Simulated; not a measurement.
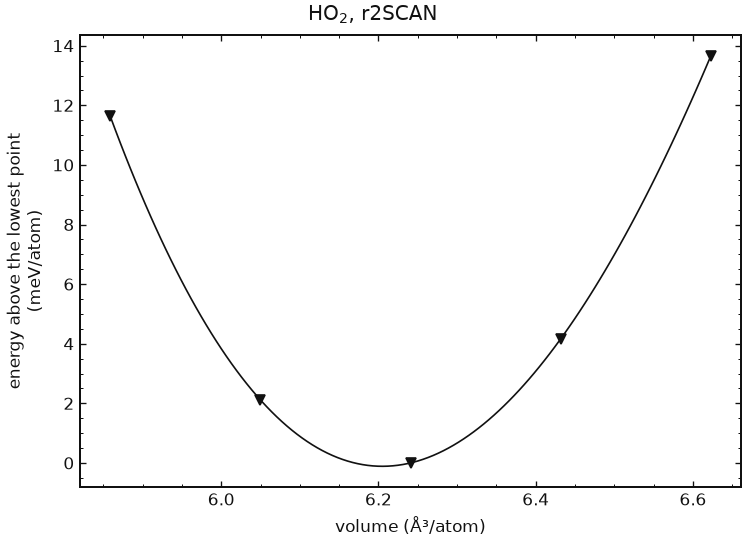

The picture above shows the energy above the lowest point against volume for HO₂, space group Fm-3m (No. 225) (one of a set of cubic test structures, which need not be the stable phase).

Calculation (development build): equation of state of a cubic crystal from periodic Kohn-Sham density functional theory without spin, third-order Birch-Murnaghan fit to the free energies; pressure corrected for the finite basis. Level: r2SCAN.

structure type fluorite; atoms in cell 3; space group number 225; lattice centring face-centred primitive; k mesh 14×14×14; occupation method Fermi–Dirac; occupation width 0.1 eV; wave cutoff 700 eV; datasets hard PAW; density tolerance 1e−09 eV; bands 11; density cutoff ratio 4; search for lower states default; xc grid level 2.

From this curve and the settings, what does the calculation give for the pressure at the same points?

The pressure falls from 11.4 GPa at volume 5.8588 Å³/atom to −10.0 GPa at 6.6230 Å³/atom, and changes sign near 6.21 Å³/atom.

```csv
volume (Å³/atom),pressure (GPa)
5.8588,11.4
6.0498,4.7
6.2409,-1.0
6.4319,-5.9
6.6230,-10.0
```

Keep in mind: cubic model structure, not the ambient form; pseudopotentials made with PBE, not this functional.
